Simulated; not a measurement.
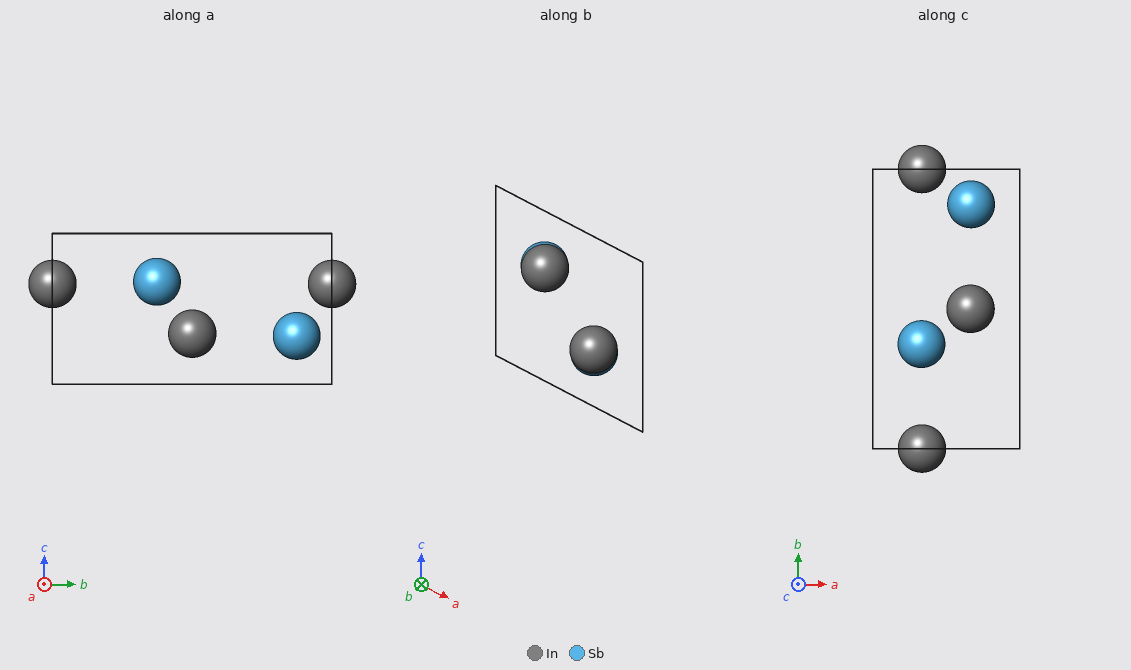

Crystal structure, spheres-only style, seen along the a axis, along the b axis and along the c axis. Lines trace the edges of the conventional unit cell.

Lattice parameters: a = 4.5126 Å, b = 7.6101 Å, c = 4.6265 Å, α = 90.000°, β = 117.565°, γ = 90.000°.

### From the views, write a CIF with its space group and independent sites, with free fractional coordinates to two decimals.

```cif
data_structure
_symmetry_space_group_name_H-M 'P 21'
_symmetry_Int_Tables_number 4
_cell_length_a 4.5126
_cell_length_b 7.6101
_cell_length_c 4.6265
_cell_angle_alpha 90.000
_cell_angle_beta 117.565
_cell_angle_gamma 90.000
_cell_volume 140.85
loop_
_atom_site_label
_atom_site_type_symbol
_atom_site_symmetry_multiplicity
_atom_site_Wyckoff_symbol
_atom_site_fract_x
_atom_site_fract_y
_atom_site_fract_z
_atom_site_occupancy
In1 In 2 a 0.33 0.00 0.67 1
Sb1 Sb 2 a 0.33 0.37 0.68 1
```

The structure was taken from a structure type filled with these elements by a generator (whether the compound takes this form wasn't checked). The cell was then strained or its atoms displaced on purpose. The program was used for an electronic-structure calculation on it.

Run time: the PBE single point behind this (4 atoms in its input) took 5 s (wall time) on 4 threads (processor not recorded). Launch command: `dft run input.yaml --threads 4 --pin off --max-ram 3686MiB --backend cpu --events-out ev --progress --plain --runs-dir out`. The program was a development build.
